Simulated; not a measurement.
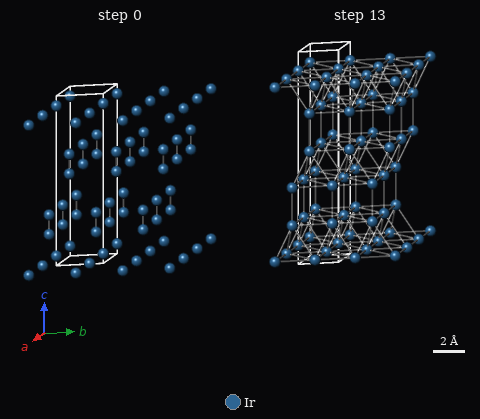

The structure of crystalline Ir (built on the O_166 type) (coarse preliminary run) before (left) and after (right) a relaxation, at one scale.

Style: ball-and-stick. Shown: the conventional cell (3 times the calculation's cell), repeated 3 × 3 × 1 with one cell outlined, slightly off an axis. Lengths and directions refer to the drawn axes.

Case: O type (R-3m, No. 166).

Computed with DFT PBE, scalar-relativistic, plane waves, PAW.

The input:
```yaml
crystal:
  lattice:
    - [1.588584668, 0.9171697856, 3.8039672912]
    - [-1.588584668, 0.9171697856, 3.8039672912]
    - [0.0, -1.8343395714, 3.8039672912]
  atoms:
    - { symbol: Ir, position: [0.0577, 0.0577, 0.0577] }
    - { symbol: Ir, position: [0.9423, 0.9423, 0.9423] }
basis:
  ecutwfc: 420
kpoints:
  mp_grid: { grid: [6, 6, 6] }
hamiltonian:
  xc: pbe
scf:
  occupations: { method: gaussian, width: 0.1 }
  lower_state_search: "off"
output:
  forces: true
  stress: true
  eigenvalues: true
relax:
  adjacent_minimum: "off"
  f_tol: 0.04
  max_steps: 70
  cell: { stress_tol: 0.4 }
```

### What changed between the two?

The largest moves relative to the cell, 0.45 Å, are those of Ir1 and Ir2. Ir2 goes along −c. The volume changes by −8.8 %, with a = b 3.177 → 2.713 Å (−14.6 %), c 11.412 → 14.278 Å (+25.1 %). Among the contacts that change: Ir1–Ir2 1.317 → 2.550 Å, Ir1–Ir1 3.177 → 2.713 Å, Ir1–Ir2 (another image) 3.090 → 2.708 Å. The space group stays R-3m (No. 166). The energy falls by 76.091 eV per cell of the calculation in 10 accepted moves (13 points after the start). The largest force component goes from 360 to 0.00051 eV/Å. Pressure: 780.71 GPa at the start and −0.01 GPa at the end. The line search rejected the trial step at point 7 of the run, counted from 0. The SCF was repeated twice at an unchanged geometry on a basis and grid sized afresh for the cell, which shifted the energy by 67.4 meV per cell of the calculation at most.

Time and hardware: the PBE cell relaxation behind this (2 atoms in its input) took 18 s of wall time on one thread (processor not recorded). The program was a development build.
